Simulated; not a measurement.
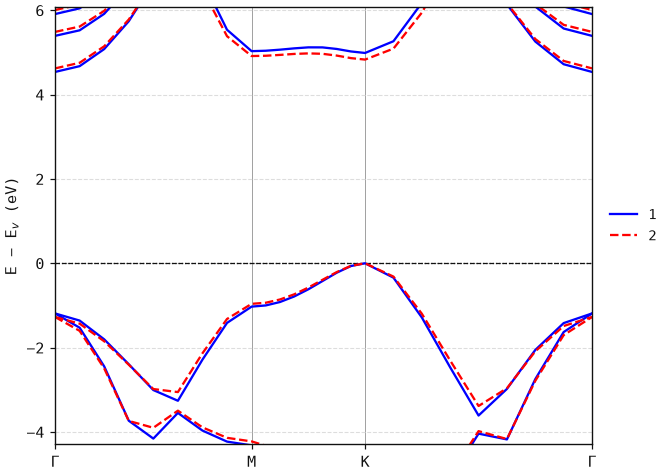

Band structures of BN (slab), 2 atoms in the cell, in two conditions, on a common k axis. Each is counted from its own valence-band top. Level of theory: DFT PBE+D3(BJ), scalar-relativistic, plane waves, PAW, no spin polarisation.

**Which set of bands belongs to which condition: −4 % biaxial strain or −2 % biaxial strain?**

1: −4 % biaxial strain; 2: −2 % biaxial strain. With −4 % biaxial strain the gap along the path is 4.54 eV, indirect; with −2 % biaxial strain the gap along the path is 4.62 eV, indirect.

The top valence band spans 3.6 eV in the first set and 3.4 eV in the second.

Time and hardware: of two timed runs behind this (PBE+D3(BJ) relaxation; inputs of 2 atoms), the shorter needed 6.4 s of wall time and the longer 6.5 s, on one thread (processor not recorded). The program was a development build.
